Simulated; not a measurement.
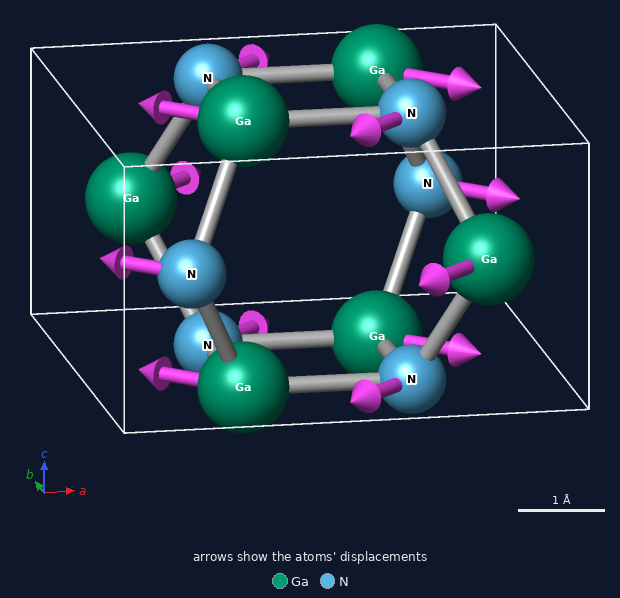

The lowest optical mode of solid GaN (a generated structure), space group P4₂/mnm (No. 136), at the zone centre. The pink arrows give the relative displacements of the atoms. Style: ball-and-stick. Shown: the cell of the calculation, slightly off an axis.

Level of theory: DFT PBE, scalar-relativistic, plane waves, PAW. (plane-wave cutoff 420 eV; k-point mesh 6 × 6 × 8; occupations fixed; no spin polarisation)

Frequencies are those without the non-analytic (LO–TO) term.

### Is this crystal at a minimum with respect to the drawn distortion?

Yes: this softest mode has a real frequency, and so have all others here. That speaks for this wave vector alone: the rest of the zone isn't judged here. This is the B₁g mode at 80 cm⁻¹, the lowest optical level, Raman-active by symmetry. Atoms of one kind move against one another, with no net shift of any sublattice; it mainly bends the Ga–N bonds; the kinetic energy is shared as Ga 85 %, N 15 %.

The PBE phonon run behind this took 4.6 min on 4 threads of Arm Neoverse V1, with a peak memory of 2.8 GiB. Launch command: `dft run input.yaml --threads 4 --pin off --max-ram 8192MiB --backend cpu --events-out ev --progress --plain --runs-dir out`. The host was shared, and the program was a development build.
